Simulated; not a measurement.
Y2C3

```
Y C
1.0
     5.25871    0.00000    0.00025
     0.00000    5.19507    0.00000
    -1.21648    0.00000    5.16531
Y C
4 6
Direct
  0.20408 0.00000 0.79179
  0.70408 0.50000 0.79179
  0.29592 0.50000 0.20821
  0.79592 0.00000 0.20821
  0.18324 0.50000 0.72892
  0.68324 0.00000 0.72892
  0.31676 0.00000 0.27108
  0.81676 0.50000 0.27108
  0.00000 0.50000 0.50000
  0.50000 0.00000 0.50000
```

Space group C2/m; a structure generated by program, which may or may not match a known phase.

Level of theory: DFT PBE, scalar-relativistic, plane waves, PAW.

In a PAW calculation such maps are meaningful between the atoms, not at the nuclei.

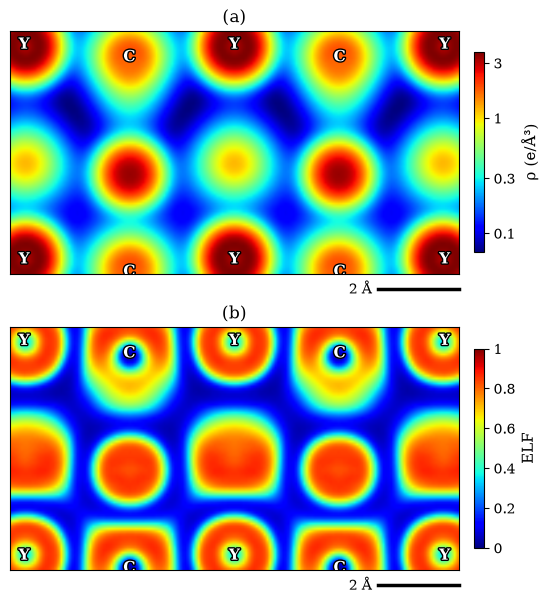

Figure 1. (a) valence pseudo-density; (b) ELF on the (100) plane of the conventional cell.

Question: What do the fields say about this system?

Answer: The plane passes through Y and C nuclei. Atoms just off the plane (Y, 0.5 Å away and C, 0.6 Å away) can leave unmarked features too. Y–C (2.62 Å): ρ at the midpoint is about 0.25 e/Å³; the ELF peaks at about 0.80 in the valence shell of C, 0.8 Å from its nucleus, and is about 0.15 at the midpoint (no localised pair shows between them). Between the atoms the lowest density in this plane is 0.07 e/Å³. The features right at Y lie inside the PAW spheres, where the map follows smoothed inner orbitals and isn't to be read closely.

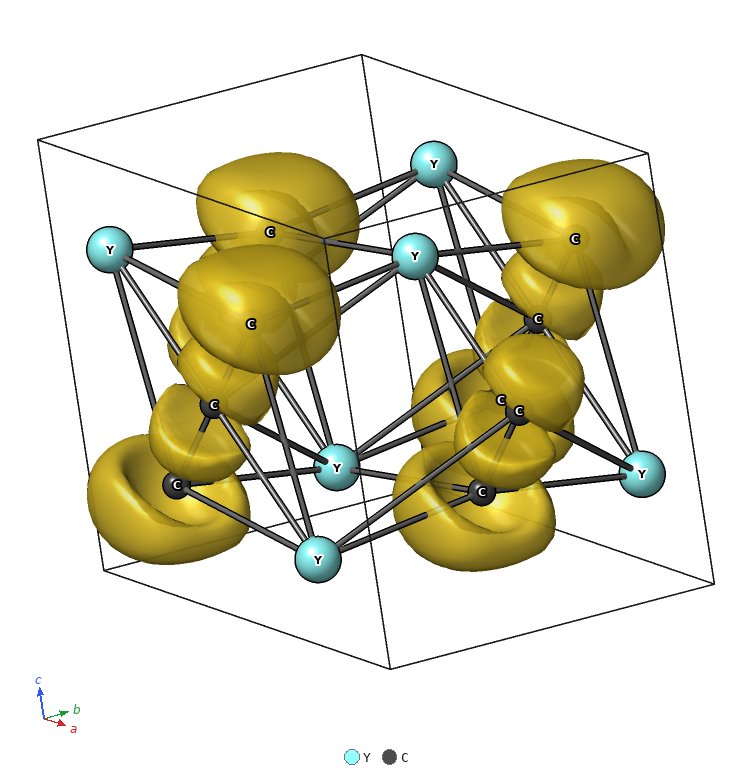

Figure 2. Isosurface of the electron localisation function at 0.75 (yellow), seen at an oblique angle. Core shells and regions of very low density are left out. Sticks mark near contacts.

Question: What do the ELF domains correspond to?

Answer: The ELF exceeds this value in four regions between bonded C–C atoms and four regions wrapped around C (the valence shell of each), counted in one cell of 10 atoms. Regions shared between cells count once. Along the contacts the grid gives the following. C–C (1.37 Å): the ELF peaks at about 0.90 between the atoms. Y–C (2.43 Å): the ELF peaks at about 0.75 in the valence shell of C, 0.7 Å from its nucleus, and drops to about 0.15 between the two atoms (no shared electron pair shows on this line).

Question: Does the calculation make it a metal, or give it a gap?

Answer: It has no gap at the Fermi level in this calculation.

Cost: the PBE cell relaxation behind this (5 atoms in its input) took 1.9 min of wall time on one thread of Arm Neoverse V2, with a peak memory of 0.55 GiB. The command was `dft run input.yaml --threads 1 --pin off --max-ram 2560MiB --backend cpu --events-out ev --progress --plain --runs-dir out`. The host was shared, so the time is rough. The program was a development build.
